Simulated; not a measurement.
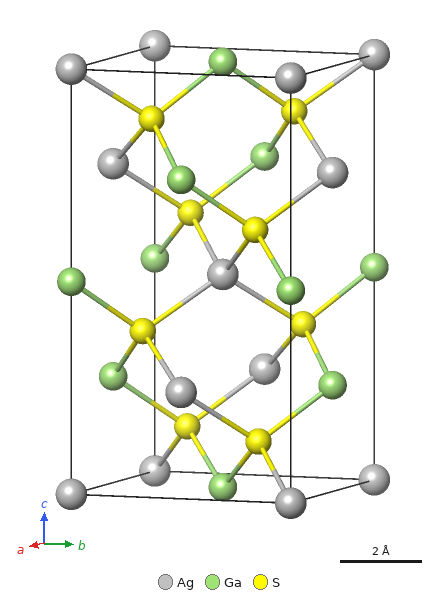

The crystal in a ball-and-stick representation, seen slightly off an axis. One conventional unit cell is framed, with atoms on its boundary repeated. Cell: a = 5.83 Å, b = 5.83 Å, c = 10.62 Å, α = 90.00°, β = 90.00°, γ = 90.00°.

Shown is a generated cell, made by putting these elements into a known structure type (the compound may or may not exist in this form), as it stood before any relaxation. A calculation with the program used it as input.

Caption:

Answer. Formula: GaAgS₂. The space group is I-42d (No. 122); the lattice is body-centred tetragonal. The structure is of the kind named chalcopyrite. Content of the cell: 4 Ga, 4 Ag, 8 S (Z = 4). Each Ag has four S in a distorted tetrahedral arrangement at about 2.5 Å. The coordination shell of Ga holds four S in a tetrahedral arrangement at about 2.4 Å. Each S has two Ag and two Ga in a distorted tetrahedral arrangement (about 2.5 Å to Ag, 2.4 Å to Ga). The bonds build a three-dimensional framework.

The numbers come from an electronic-structure code, DFT, PAW plane waves, r2SCAN, using a basis cut at 500 eV, k-points about 0.25 Å⁻¹ apart, Fermi-Dirac smearing of 0.02 eV, no spin polarisation.

Does it come out as a metal, or with a gap?

Answer. A semiconductor at this level, with a gap of 0.95 eV on the k-mesh.

How are the electrons shared out in a Bader analysis?

Answer. Ga +1.27 e; Ag +0.44 e; S -0.86 e.

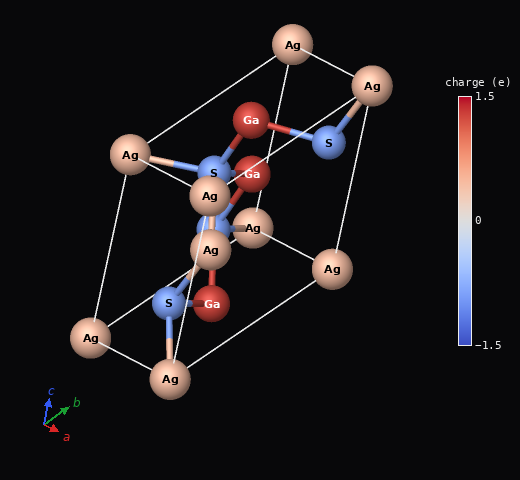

The atoms coloured by those charges. The run's cell of 8 atoms is drawn, so axes and origin can differ from the first picture.

Is this the optimised geometry for these settings?

Answer. No. The largest force is 1.09 eV/Å, on S. The pressure is -3.8 GPa, so the cell would contract.

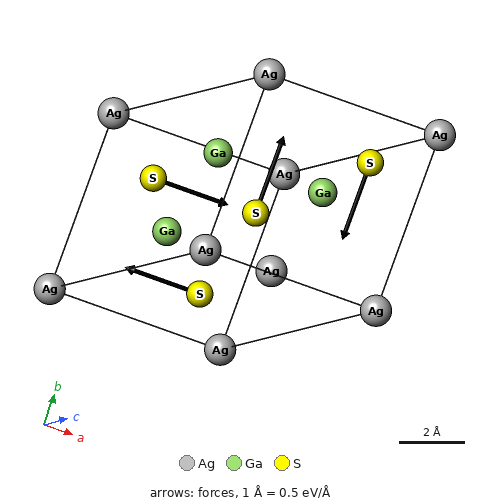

The forces as arrows. The run's cell of 8 atoms is drawn, so axes and origin can differ from the first picture.

Cost: the run behind this (8 atoms in its input) took 90 s (wall time) on one thread (processor not recorded). The program was a development build.
